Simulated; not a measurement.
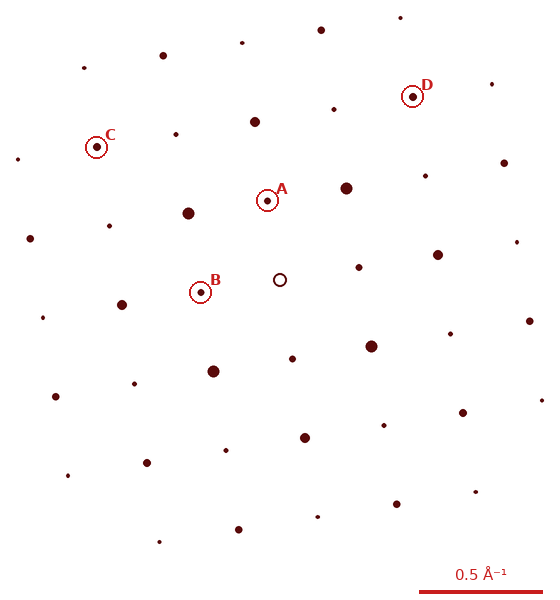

Simulated selected-area electron diffraction pattern (300 kV, kinematic approximation, thin crystal, B = 0.8 Å² for all atoms). The zone axis points towards the electron source and the pattern is seen from the source side.

ThGe₂Pd₂, space group I4/mmm (No. 139), a = 4.35 Å, c = 10.18 Å. Structure: the end point of a relaxation at fixed volume with the program, DFT PBE, scalar-relativistic, plane waves, PAW.

Spot A is indexed -1 -1 0 and spot B 1 -1 0.

**What are the indices of the remaining marked spots?**

C = 2A + 2B = 0 -4 0 (d = 1.087 Å). D = 2A − 2B = -4 0 0 (d = 1.087 Å).

**Give [uvw].**

The cross product of A and B is parallel to [001]; every spot obeys hu + kv + lw = 0.

Time and hardware: the PBE fixed-volume relaxation behind this took 14 s of wall time on 8 threads of Intel Xeon Platinum 8259CL (Skylake/Cascade Lake). Shared host; development build.
